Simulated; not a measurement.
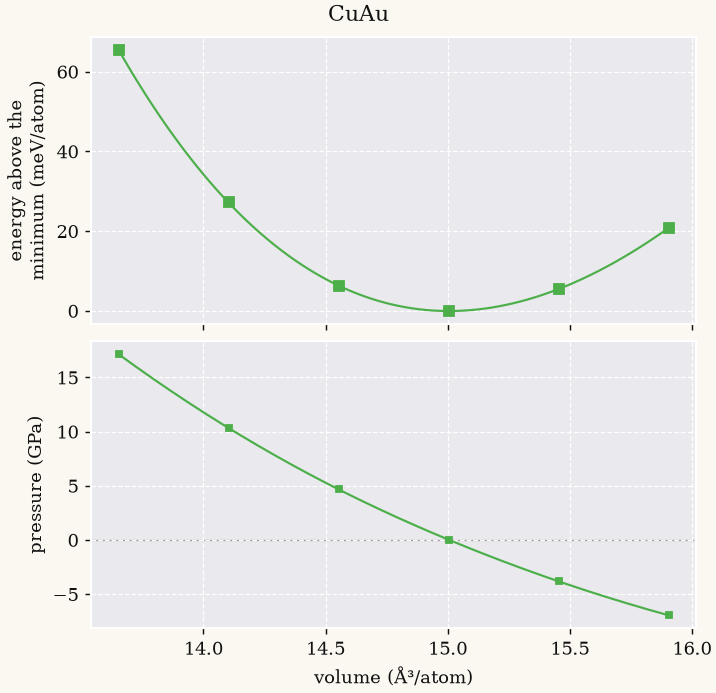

Plotted: energy above the minimum and pressure against volume for CuAu, space group P4/mmm (No. 123) (cell built by us, not taken from a database).

Cell as given: a = 2.868 Å, b = 2.868 Å, c = 3.649 Å, α = 90.00°, β = 90.00°, γ = 90.00°; 2 atoms.

Computed with an electronic-structure code: third-order Birch-Murnaghan fit to density functional energies at scaled volumes of the given relaxed cell, shape and atoms relaxed at each volume (as far as symmetry leaves them free); energies count from the fitted minimum; plane waves with PAW datasets, Γ-centred k mesh. Level: PBE, no spin polarisation.

| setting | value |
| --- | --- |
| wave cutoff | 420 eV |
| k mesh | 18×18×18 |
| occupations | Gaussian |
| smearing width | 0.1 eV |

Give the values behind the plot as a table.

```
volume (Å³/atom)  energy above the minimum (meV/atom)  pressure (GPa)
          13.653                                 65.4           17.14
          14.103                                 27.2           10.33
          14.553                                  6.3            4.67
          15.004                                  0.0            0.02
          15.454                                  5.5           -3.82
          15.904                                 20.8           -6.95
```

Wall time of the runs with 2 atoms in the input, where recorded: PBE fixed-volume relaxation (5 runs), 99 s to 3.3 min each; PBE cell relaxation, 11 min. They ran on one thread of Intel Xeon at 2.5 GHz (Skylake/Cascade Lake). Each time covers all that its run computed. The hosts were shared, and the program was a development build.
